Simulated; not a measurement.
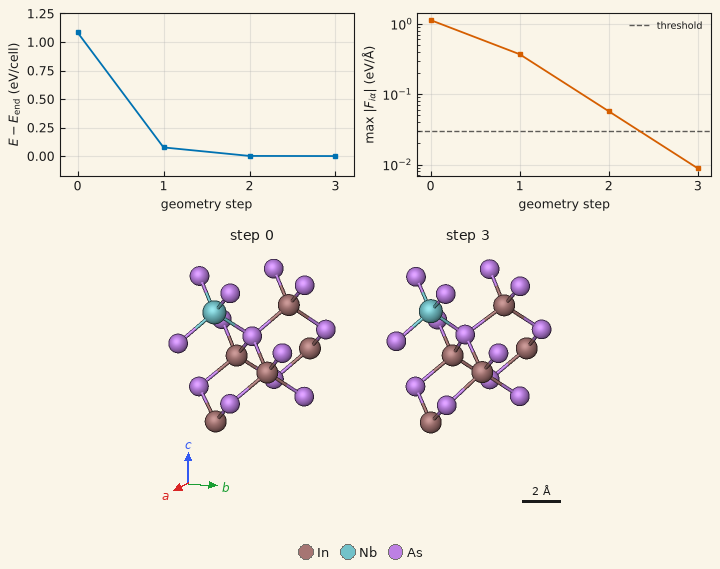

First and last geometry of a relaxation of a defect cell of composition In₃₀Nb₂As₃₂, with the history of the run. Style: ball-and-stick. Shown: the atoms within 5.0 Å of the atom that moves most (axes of the cell of the calculation (origin shifted)), slightly off an axis.

Method: DFT, PBEsol, PAW, plane waves. (plane-wave cutoff 420 eV; k-point mesh 1 × 1 × 1; mesh shifted by (0.25, 0.25, 0.25); no spin polarisation; atoms relaxed in a fixed cell; force threshold 0.03 eV/Å; at most 80 steps)

Q: Did the run converge, and what did it change?

A: It converged. Over 3 geometry steps the energy falls by 1.084 eV per cell of the calculation. The largest force component goes from 1.1 to 0.0088 eV/Å. The largest move is that of an As atom, 0.21 Å along [1 −1 1]. Largest moves by element: As 0.21 Å, In 0.08 Å, Nb 0.07 Å. The cell stays as it was. Near-neighbour distances that change, for instance: As–Nb 2.682 → 2.486 Å, As–Nb 2.661 → 2.530 Å, As–Nb 2.636 → 2.509 Å, As–Nb 2.606 → 2.488 Å. Among the angles between lasting bonds that change: In–As–Nb 109.2° → 114.1°, In–As–In 110.7° → 105.9°, As–In–As 108.9° → 113.6°. The run took 6 s on 1 × NVIDIA GB200 with 8 threads of Arm Neoverse-V2, peak memory 2.2 GiB.
